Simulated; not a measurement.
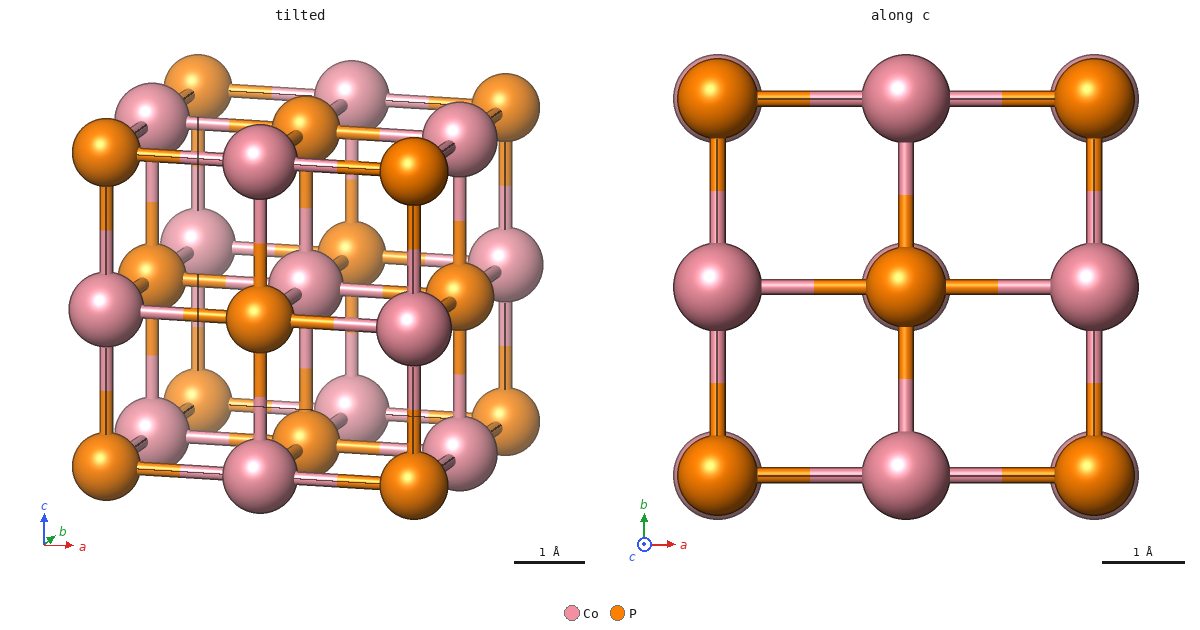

An orthographic ball-and-stick view of the structure, slightly off an axis and along the c axis. The lines enclose the conventional unit cell; boundary atoms appear with their images.

CoP, rock salt (NaCl type), space group Fm-3m (No. 225), a = 4.620 Å, b = 4.620 Å, c = 4.620 Å, α = 90.00°, β = 90.00°, γ = 90.00°. The initial geometry was a structure type filled with these elements by a generator (whether the compound takes this form wasn't checked). Earlier steps of the study, as a rule a relaxation of our own, may have changed the cell and positions, so they can lie some per cent off the listed ones. It went into a calculation with the program.

This one geometry was computed with an electronic-structure code (DFT, plane waves, PAW) at five levels of theory: PBE with spin-orbit coupling, r2SCAN, LDA, PBE and PBEsol.

Which level gives the highest pressure at this volume, and what does that say about its equilibrium volume?

Highest: PBE with spin-orbit coupling (0.1 GPa) and PBE (0.0 GPa), which points to the largest equilibrium volume. Lowest, with the smallest volume: LDA (-11.3 GPa). Levels within 0.5 GPa of each other can't be told apart.

How does the band gap change with the level of theory?

All levels give a metal.

Collect the results in a table.

| level | cutoff (eV) | k-mesh of the run's cell | gap (eV) | pressure (GPa) | absolute moment (μB/atom) |
| --- | --- | --- | --- | --- | --- |
| PBE with spin-orbit coupling | 420 | 12×12×12 | metal | 0.1 | 0.00 |
| r2SCAN | 500 | 12×12×12 | metal | -2.0 | 0.00 |
| LDA | 420 | 12×12×12 | metal | -11.3 | 0.00 |
| PBE | 420 | 12×12×12 | metal | 0.0 | 0.00 |
| PBEsol | 420 | 12×12×12 | metal | -6.9 | 0.00 |

Gaps are taken on the k-mesh, the band path or extra points of each run.

Wall times with 2 atoms in the input: LDA single point, 2.7 s; PBEsol single point, 3.1 s; PBE single point, 3.7 s; r2SCAN single point, 13 s; PBE single point with spin-orbit coupling, 55 s. They ran on 2 threads of Arm Neoverse V1. Launch command: `dft run input.yaml --threads 2 --pin off --max-ram 2662MiB --backend cpu --events-out ev --progress --plain --runs-dir out`. Each time covers all that its run computed. The hosts were shared, and the program was a development build.
